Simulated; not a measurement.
System: B, space group Fm-3m (No. 225).

The given structure:
```yaml
crystal:
  lattice:
    - [0.00000, 1.44791, 1.44791]
    - [1.44791, 0.00000, 1.44791]
    - [1.44791, 1.44791, 0.00000]
  atoms:
    - { symbol: B, position: [0.00000, 0.00000, 0.00000] }
```

Computed with an electronic-structure code: plane-wave DFT, scalar-relativistic PAW made under PBE with cores redone for the functional, no dispersion; the given relaxed cell is scaled uniformly, energy at zero smearing counts from the unscaled cell, pressure at the given Fermi-Dirac smearing is positive in compression. Level: BLYP, no spin polarisation.

wave cutoff 420 eV; smearing width 0.1 eV; k mesh 21×21×21.

V(given) is 6.07 Å³/atom.

Describe the result: the energy change per atom and pressure against V/V(given). The V/V(given) takes the values 0.88, 0.92, 0.96, 1.00, 1.04, 1.08, 1.12.

A third-order Birch–Murnaghan fit gives V0 = 6.07 Å³/atom, B0 = 238 GPa and B′ = 4.1. The energy change per atom is 80.03 meV at V/V(given) 0.88 and 53.99 meV at 1.12; the lowest computed point is at V/V(given) 1.00 (0.00 meV). The pressure falls from 39.36 GPa at V/V(given) 0.88 to −21.44 GPa at 1.12, and changes sign near 1.00.

```csv
V/V(given),energy change per atom (meV),pressure (GPa)
0.88,80.03,39.36
0.92,32.91,23.51
0.96,7.55,10.54
1.00,0.00,-0.05
1.04,6.95,-8.69
1.08,25.66,-15.72
1.12,53.99,-21.44
```

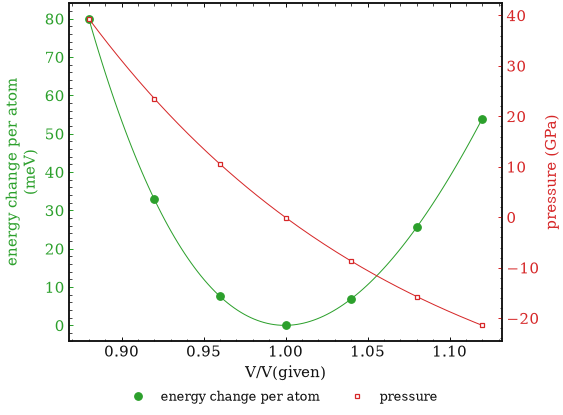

Run times: 7 timed runs behind this (BLYP equation of state) needed 0.79 to 1.2 s of wall time each (median 0.86 s), on 2 threads of Intel Xeon Platinum 8259CL (Skylake/Cascade Lake). The hosts were shared with other jobs. The program was a development build.
